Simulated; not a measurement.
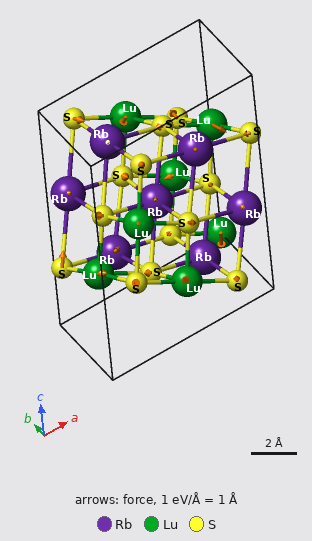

Starting geometry of solid RbLuS₂ (a generated structure, set up in P1) with the computed forces as orange arrows. The picture is a ball-and-stick view of the cell of the calculation, reduced to other axes, seen slightly off an axis. Lengths and directions refer to the drawn axes.

Method: DFT r2SCAN, scalar-relativistic, plane waves, PAW. Set-up: plane-wave cutoff 500 eV; k-point mesh 2 × 2 × 2; occupations gaussian; smearing width 0.02 eV; mesh shifted by (0.5, 0.5, 0.5); no spin polarisation; atoms relaxed in a fixed cell; force threshold 0.03 eV/Å; at most 25 steps.

Question: What follows when this structure is relaxed?

Answer: It isn't relaxed: the largest force vector, on a Lu atom, is 1.14 eV/Å. The final displacements follow the starting forces only in part (cosine between the two patterns 0.82). The atom that moves furthest is a Rb atom (0.14 Å along [3 −1 1]). By element the largest moves are Rb 0.14 Å, S 0.11 Å, Lu 0.10 Å. The cell doesn't change. Among the contacts that change: Rb–S 3.437 → 3.305 Å, Lu–S 2.579 → 2.710 Å, Lu–S 2.828 → 2.708 Å, Rb–S 3.183 → 3.300 Å. Bond angles that change, for instance: S–Rb–S 174.0° → 179.9°, S–Lu–S 99.0° → 94.2°, S–Rb–S 101.9° → 106.0°. The space group (tolerance 0.01 Å) goes from P1 (No. 1) to R-3m (No. 166). The energy falls by 14.3 meV per atom in 2 accepted moves (3 points after the start). Largest force component: 1 eV/Å at the start, 0.025 eV/Å at the end. 1 step only repeated the SCF at the same geometry.

The r2SCAN relaxation behind this (28 atoms in its input) took 2.1 min on 8 threads of Arm Neoverse V1, with a peak memory of 3.8 GiB. Launch command: `dft run input.yaml --threads 8 --pin off --max-ram 14336MiB --backend cpu --events-out ev --progress --plain --runs-dir out`. The host was shared, and the program was a development build.
